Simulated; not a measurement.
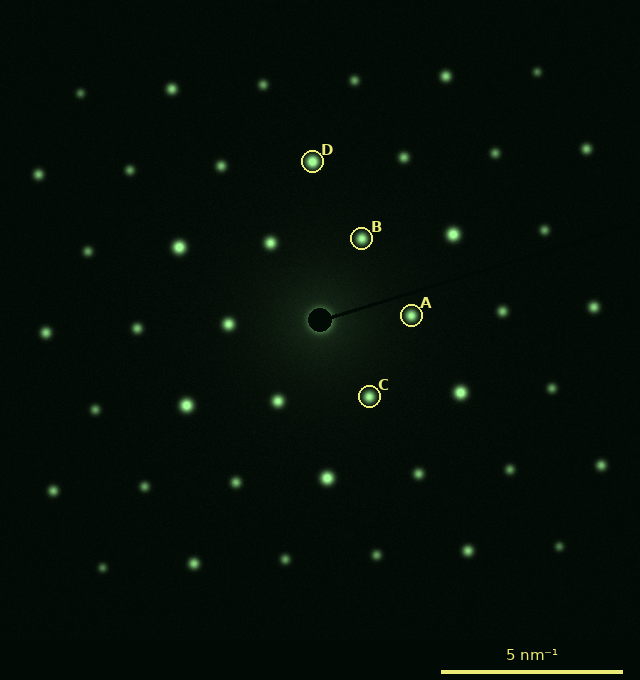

Kinematic zone-axis pattern, calculated for 300 keV electrons with B = 0.8 Å². The zone axis points towards the electron source and the pattern is seen from the source side.

Crystal: As, space group P6_3/mmc (No. 194), a = 4.55 Å, c = 5.64 Å (hexagonal axes). Structure: the end point of a relaxation with DFT PBEsol, scalar-relativistic, plane waves, PAW; the starting structure was generated, so it need not be a known form of this composition.

Spot A is indexed -1 0 0 and spot B 0 -1 0.

What are the indices of the remaining marked spots?

C = A − B = -1 1 0 (d = 3.939 Å). D = −A + 2B = 1 -2 0 (d = 2.274 Å).

Give [uvw].

The cross product of A and B is parallel to [001]; every spot obeys hu + kv + lw = 0.

What are the spacings of A and B and the angle between them?

d(A) = 3.939 Å, d(B) = 3.939 Å, and the angle is 60.0°.

The PBEsol cell relaxation behind this (4 atoms in its input) took 70 s on one thread (processor not recorded). The program was a development build.
